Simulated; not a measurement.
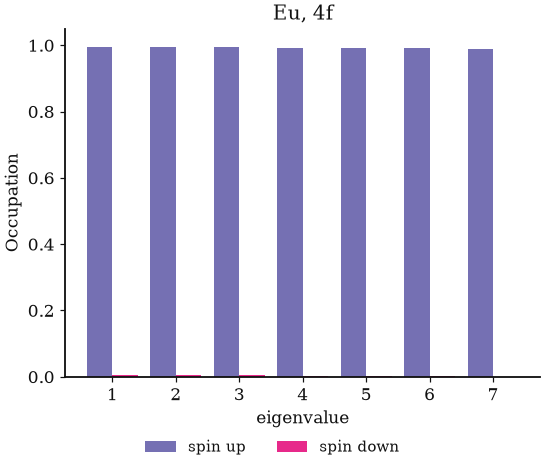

Eigenvalues of the local occupation matrix of the f shell (Löwdin-orthogonalised atomic projectors). System: EuO, space group Fm-3m (No. 225), 2 atoms in the cell, rocksalt type. Level of theory: DFT PBE+U, scalar-relativistic, plane waves, PAW, Ueff = 6 eV on Eu f, spin-polarised, 6×6×6 k mesh, 420 eV cutoff, Gaussian smearing of 0.05 eV.

Counting eigenvalues over 0.6 as filled, Eu has 7 filled f states (f⁷), 7 up and 0 down; the eigenvalues sum to 7.0.

Spin-orbit coupling is left out, which matters for Eu. Open shells can settle in several states, and this one need not be the lowest.

Cost: the PBE+U single point behind this took 0.9 s (wall time) on 4 threads of Intel Xeon Platinum 8488C (Sapphire Rapids). Shared host; development build.
